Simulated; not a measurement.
# A series of single points on La

System: La (P6/mmm, 3 atoms in the cell).
Method: DFT, PBE, plane waves (420 eV) with PAW, scalar-relativistic, spin-polarised.

The 7 runs differ only in the geometry, by an even scaling of the cell at fixed fractional positions.

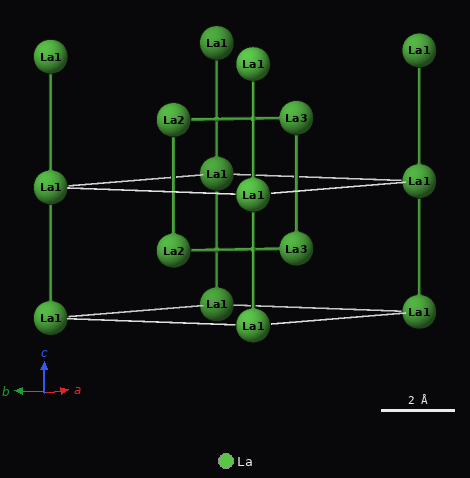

Figure 1. The structure of run 4 (ball-and-stick view of the cell of the calculation, repeated 1 × 1 × 2, seen at an oblique angle; atoms are numbered from 1 in the order of the input).

### Input of run 4
```yaml
crystal:
  lattice:
    - [5.9536230696, 0.0, 0.0]
    - [-2.9768115348, 5.1559888228, 0.0]
    - [0.0, 0.0, 3.6233394192]
  atoms:
    - { symbol: La, position: [1.0, 0.0, 0.0], spin: 1.0 }
    - { symbol: La, position: [0.3333333333, 0.6666666667, 0.5], spin: 1.0 }
    - { symbol: La, position: [0.6666666667, 0.3333333333, 0.5], spin: 1.0 }
hamiltonian:
  xc: pbe
  pseudopotentials:
    kind: paw
    paw:
      La: "pseudopotentials/La.paw"
basis:
  ecutwfc: 420
  fft_grid_basis: typed
kpoints:
  mp_grid: { grid: [8, 8, 12], shift: [0, 0, 0] }
magnetization:
  spin_polarized: true
scf:
  occupations: { method: fermi_dirac, width: 0.05 }
output:
  stress: true
```

Lattice vectors (Å) and fractional positions of run 4:
```
   5.953623    0.000000    0.000000
  -2.976812    5.155989    0.000000
   0.000000    0.000000    3.623339
La  1.000000  0.000000  0.000000
La  0.333333  0.666667  0.500000
La  0.666667  0.333333  0.500000
```

Run 2 differs from it as follows:
```diff
-    - [5.9536230696, 0.0, 0.0]
-    - [-2.9768115348, 5.1559888228, 0.0]
-    - [0.0, 0.0, 3.6233394192]
+    - [5.790427273, 0.0, 0.0]
+    - [-2.8952136365, 5.0146571172, 0.0]
+    - [0.0, 0.0, 3.5240194327]
```

### Results, with one run withheld

| run | volume per atom (Å³) | free energy per atom, from the lowest run given (meV) | pressure (GPa) |
| --- | --- | --- | --- |
| 1 | 32.626 | 51.16 | 4.03 |
| 2 | 34.109 | ? | ? |
| 3 | 35.592 | 4.94 | 1.12 |
| 4 | 37.075 | 0.00 | −0.03 |
| 5 | 38.558 | 4.94 | −1.02 |
| 6 | 40.041 | 18.49 | −1.89 |
| 7 | 41.524 | 39.52 | −2.64 |

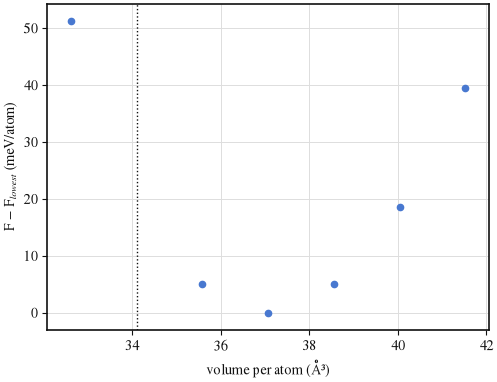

Figure 2. Free energy per atom of the runs given; the dotted line marks run 2.

Fit the runs given and predict run 2.

A cubic polynomial in V^(−2/3) (the Birch–Murnaghan form), fitted to the 6 runs given, misses them by at most 0.03 meV per atom. With x = V^(−2/3) − 0.08946 Å⁻², it reads F = 0.2185 − 928.44 x + 8.7437e+05 x² − 6.6518e+06 x³ (meV per atom). At run 2 it gives 21.43 meV per atom, and the run itself gives 21.32. The slope of the fit gives a pressure −dF/dV of 2.46 GPa there, and the run prints 2.46 GPa. The fit has its minimum at 37.041 Å³ per atom, where V d²F/dV² gives 26.9 GPa. Cell shape and fractional positions are held, so this is the stiffness under even scaling; the relaxed bulk modulus wasn't computed.

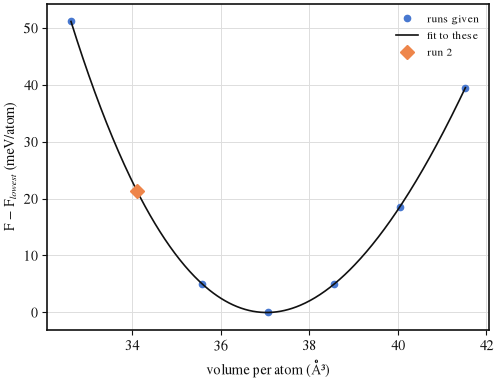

Figure 3. The fit and the withheld run.

### Output, shortened to warnings, some set-up lines, iterations and results (run 2)
```
WARN: the starting moments were not kept: the SCF closed with an absolute magnetisation of 2.6e-5 μB, where they sum to 3 μB in size (3 sites). That is at most 0.1 of that sum. Measured as dr2_m measures the in/out step, that magnetisation stands 2.5e-11 eV from none, at or under the dr2_threshold of 1.0e-7 eV: it is no larger than a step whose dr2_m would equal this threshold. The system may …
Basis set: ecut = 420 eV, 2003 PW (Γ)
Symmetry: 24 space group operations
k-points: 70 of 768
Initial density: superposition of atomic densities (chi_scale 0.1, normalization cell)
[...]
SCF iter   1: F=—  HF=-18749.731050 eV  |F-HF|=—  |Δ(HF+E_count)|=         —  Δρ=2.27e-2 (↑2.27e-2 ↓1.32e-2)  dr2=7.45e-1  dr2_m=1.79e-1  M=0.846 μB ∫|m|=0.846 μB  β_m=0.30  …
SCF iter   2: F=—  HF=-18749.924685 eV  |F-HF|=—  |Δ(HF+E_count)|=   1.94e-1  Δρ=1.65e-2 (↑1.65e-2 ↓9.98e-3)  dr2=4.01e-1  dr2_m=9.89e-2  M=0.694 μB ∫|m|=0.694 μB  β_m=0.65  …
SCF iter   3: F=—  HF=-18750.140463 eV  |F-HF|=—  |Δ(HF+E_count)|=   2.16e-1  Δρ=1.68e-3 (↑1.68e-3 ↓1.58e-3)  dr2=4.48e-3  dr2_m=1.62e-3  M=0.199 μB ∫|m|=0.199 μB  β_m=0.82  …
SCF iter   4: F=—  HF=-18750.146959 eV  |F-HF|=—  |Δ(HF+E_count)|=   6.50e-3  Δρ=5.56e-4 (↑5.49e-4 ↓5.56e-4)  dr2=4.71e-4  dr2_m=2.17e-4  M=0.080 μB ∫|m|=0.080 μB  β_m=0.90  …
SCF iter   5: F=—  HF=-18750.147653 eV  |F-HF|=—  |Δ(HF+E_count)|=   6.95e-4  Δρ=2.07e-4 (↑2.07e-4 ↓1.98e-4)  dr2=1.63e-5  dr2_m=3.40e-5  M=0.034 μB ∫|m|=0.038 μB  β_m=0.95  …
SCF iter   6: F=—  HF=-18750.147846 eV  |F-HF|=—  |Δ(HF+E_count)|=   1.93e-4  Δρ=7.43e-5 (↑7.43e-5 ↓7.24e-5)  dr2=1.31e-6  dr2_m=4.70e-6  M=0.010 μB ∫|m|=0.014 μB  β_m=0.97  …
SCF iter   7: F=—  HF=-18750.147875 eV  |F-HF|=—  |Δ(HF+E_count)|=   2.89e-5  Δρ=2.53e-5 (↑2.19e-5 ↓2.53e-5)  dr2=4.44e-7  dr2_m=4.58e-7  M=0.003 μB ∫|m|=0.004 μB  β_m=0.99  …
SCF iter   8: F=—  HF=-18750.147878 eV  |F-HF|=—  |Δ(HF+E_count)|=   3.17e-6  Δρ=4.84e-6 (↑4.84e-6 ↓3.49e-6)  dr2=3.79e-8  dr2_m=1.28e-8  M=0.000 μB ∫|m|=0.001 μB  β_m=0.99  …
SCF iter   9: F=—  HF=-18750.147879 eV  |F-HF|=—  |Δ(HF+E_count)|=   9.70e-8  Δρ=1.63e-6 (↑1.63e-6 ↓1.53e-6)  dr2=2.36e-9  dr2_m=1.80e-9  M=-0.000 μB ∫|m|=0.000 μB  β_m=1.00  …
SCF iter  10: F=—  HF=-18750.147879 eV  |F-HF|=—  |Δ(HF+E_count)|=   1.19e-8  Δρ=5.05e-7 (↑5.05e-7 ↓4.80e-7)  dr2=1.57e-10  dr2_m=1.85e-10  M=0.000 μB ∫|m|=0.000 μB  β_m=1.00 …
SCF iter  11: F=-18750.147879 eV  HF=-18750.147879 eV  |F-HF|=9.82e-11  |Δ(HF+E_count)|=   1.19e-9  Δρ=1.70e-7 (↑1.70e-7 ↓1.64e-7)  dr2=7.81e-12  dr2_m=2.45e-11  M=-0.000 μB …
SCF 1 converged in 11 iterations: F = -18750.147879 eV  dr2 = 7.81e-12
WARN: the starting moments were not kept: the SCF closed with an absolute magnetisation of 2.6e-5 μB, where they sum to 3 μB in size (3 sites). That is at most 0.1 of that sum. Measured as dr2_m measures the in/out step, that magnetisation stands 2.5e-11 eV from none, at or under the dr2_threshold …
SCF converged after 11 iterations
Magnetization: -0.0000 μB (16.5000 up, 16.5000 down)
Absolute magnetization: 0.0000 μB (∫|ρ↑−ρ↓|, with the PAW one-centre terms)
Spin contamination: 0.0000 ħ² per cell (⟨S²⟩ above its minimum at these occupations)
Per-site moments (μB) at R_I (Å): [(-4.55866349431225e-6, 1.45365801598875), (8.764748221574434e-7, 1.3790307072278345), (8.764748221574434e-7, 1.3790307072278345)]
Free energy (F): -18750.147879 eV
Harris-Foulkes:  -18750.147879 eV  (|F-HF|=9.82e-11)
Internal energy: -18750.115754 eV  (E = F + TS)
E sigma→0 (E₀):  -18750.131816 eV
Entropy (-TS):   -0.032125 eV (-10.708 meV/atom)
Fermi energy:    12.116716 eV
--- Per-component energies (eV) ---
  E_band       = -96.853277
  E_kinetic    = 584.037517
  E_local      = -922.258988  (includes V_loc(G=0)·N_el)
  E_nonlocal   = 284.074829
  E_hartree    = 295.475063
  E_xc         = -420.036200
  E_vxc        = -445.556833  (∫ρ·V_xc dr)
  E_paw        = -16247.579227  (= ΣΔE_a)
[...]
```

Warnings of the run: some starting moments were not kept.

Cost: 7 timed runs behind this (PBE equation of state; inputs of 3 atoms) took 14 to 26 s of wall time each (median 18 s), on 2 threads of Arm Neoverse V2. Launch command: `dft run input.yaml --threads 2 --pin off --max-ram 6144MiB --backend cpu --events-out ev --progress --plain --runs-dir out`. The hosts were shared, so the times are rough. The program was a development build.
